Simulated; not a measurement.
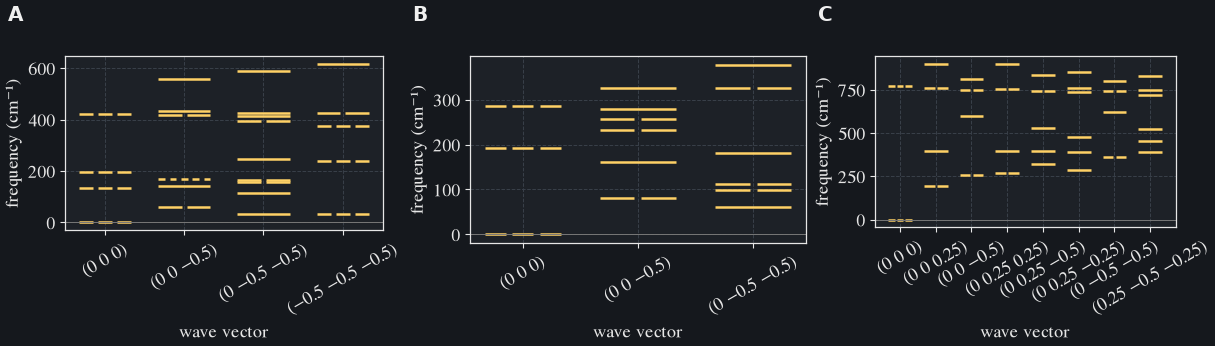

Each panel shows the phonon frequencies at several wave vectors (in fractions of the reciprocal vectors of the given cell) for one of these solids: CdF₂, Fm-3m (No. 225), 13.7 Å³/atom; ScF₃, Pm-3m (No. 221), 16.8 Å³/atom; SiC, F-43m (No. 216), 10.5 Å³/atom.

Calculation: harmonic phonon frequencies at the irreducible points of a q mesh with atoms at rest in the given cell, q in fractions of the reciprocal cell vectors, no long-range term at q = 0, imaginary frequencies are negative, the first points where there are many; plane waves with PAW datasets. Level: PBE, no spin polarisation.

**Which panel belongs to which solid?**

A is ScF₃ (modes from 0.0 to 616.3 cm⁻¹); B is CdF₂ (modes from 0.0 to 378.3 cm⁻¹); C is SiC (modes from 0.0 to 900.2 cm⁻¹).

Run times: 3 timed runs behind this (PBE phonon) took 3.2 to 6.5 min of wall time each, on one thread of Arm Neoverse N1. The hosts were shared, so the times are rough. The program was a development build.
